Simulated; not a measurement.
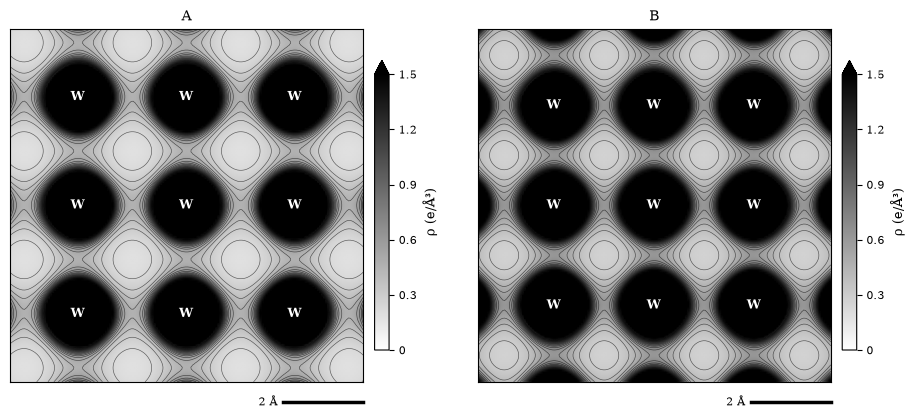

W. The valence pseudo-density of two cells that differ in size, on the (100) plane of each (indices in the axes of the calculation cell), at one length scale and on one colour scale; one has 15.9 and the other 20.2 Å³ an atom.

These are results of DFT, r2SCAN, plane waves (500 eV) with PAW, scalar-relativistic, not measurements.

The larger cell:

```cif
data_structure
_symmetry_space_group_name_H-M 'P 1'
_symmetry_Int_Tables_number 1
_cell_length_a 2.7229
_cell_length_b 2.7229
_cell_length_c 2.7229
_cell_angle_alpha 90.000
_cell_angle_beta 90.000
_cell_angle_gamma 90.000
_cell_volume 20.19
loop_
_atom_site_label
_atom_site_type_symbol
_atom_site_fract_x
_atom_site_fract_y
_atom_site_fract_z
_atom_site_occupancy
W1 W 0.00000 0.00000 0.00000 1
```

The smaller cell: a = 2.513 Å, b = 2.513 Å, c = 2.513 Å, α = 90.00°, β = 90.00°, γ = 90.00°.

> Which panel shows the smaller cell, and what does the compression change?

Panel B is the smaller cell, by 21 % in volume. From the larger cell to the smaller, the shortest W–W contact goes from 2.72 to 2.51 Å, and the density at its midpoint from 0.46 to 0.61 e/Å³, the ELF there from 0.45 to 0.40; the pressure goes from −20 to 36 GPa.

Of two timed runs behind this (r2SCAN equation of state), the shorter took 4.5 s of wall time and the longer 6.6 s, on one thread of Intel Xeon Platinum 8259CL (Skylake/Cascade Lake). Launch command: `dft run input.yaml --threads 1 --pin off --max-ram 3584MiB --backend cpu --events-out ev --progress --plain --runs-dir out`. The hosts were shared with other jobs. The program was a development build.
